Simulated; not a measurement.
# BaO: the cost of one run

Program: an electronic-structure code. Level of theory: DFT PBE, scalar-relativistic, plane waves, PAW, unless a step names another level. These are calculated values, not measurements.

### Step 1. Starting point

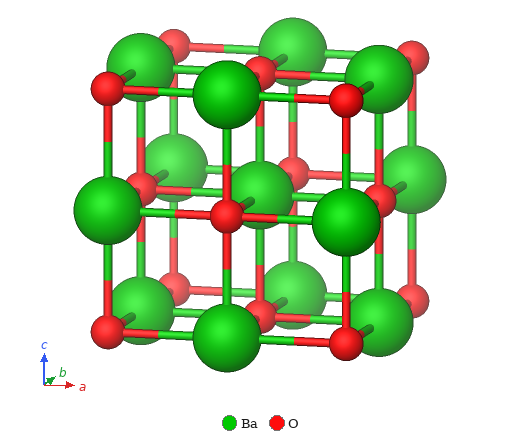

The starting structure, seen slightly off an axis (barium green, oxygen red). Atoms on the faces are drawn again on the opposite ones. The cell drawn here is the conventional one.

Coordinates:

```cif
data_structure
_symmetry_space_group_name_H-M 'Fm-3m'
_symmetry_Int_Tables_number 225
_cell_length_a 5.5735
_cell_length_b 5.5735
_cell_length_c 5.5735
_cell_angle_alpha 90.000
_cell_angle_beta 90.000
_cell_angle_gamma 90.000
_cell_volume 173.13
loop_
_atom_site_label
_atom_site_type_symbol
_atom_site_symmetry_multiplicity
_atom_site_Wyckoff_symbol
_atom_site_fract_x
_atom_site_fract_y
_atom_site_fract_z
_atom_site_occupancy
Ba1 Ba 4 b 0.50000 0.00000 0.00000 1
O1 O 4 a 0.00000 0.00000 0.00000 1
```

It is the end of an earlier relaxation with the same method, from a generated guess; it is a trial structure. At a tolerance of 0.02 Å it has space group Fm-3m (No. 225); it has 21.64 Å³/atom, an uncorrected energy of -2.52 eV/atom over the elements and, on its mesh, gap 2.10 eV.

### Step 2. Seeking the band edges over the whole zone

The input, input.yaml:

```yaml
crystal:
  lattice:
    - [0.0, 2.7867515669, 2.7867515669]
    - [2.7867515669, 0.0, 2.7867515669]
    - [2.7867515669, 2.7867515669, 0.0]
  atoms:
    - { symbol: Ba, position: [0.5, 0.5, 0.5] }
    - { symbol: O, position: [0.0, 0.0, 0.0] }
basis:
  ecutwfc: 420
kpoints:
  mp_grid: { grid: [8, 8, 8] }
  band_path: { path: [VBM, CBM], npoints: 2 }
hamiltonian:
  xc: pbe
scf:
  occupations: { method: gaussian, width: 0.02 }
output:
  forces: false
  stress: false
  eigenvalues: true
checkpoint:
  read: start.run
  write: ck
  compress: false
  write_wavefunctions: false
  write_every: 100000
```

Launch:

```sh
$ dft run input.yaml --threads 1 --pin off --max-ram 2560MiB --backend cpu --events-out ev --progress --plain --runs-dir out
```

What time and memory should one allow on 1 thread of Intel Xeon at 2.50GHz (Skylake/Cascade Lake), shared host?

About 4.9 s, with a peak of 0.3 GiB.
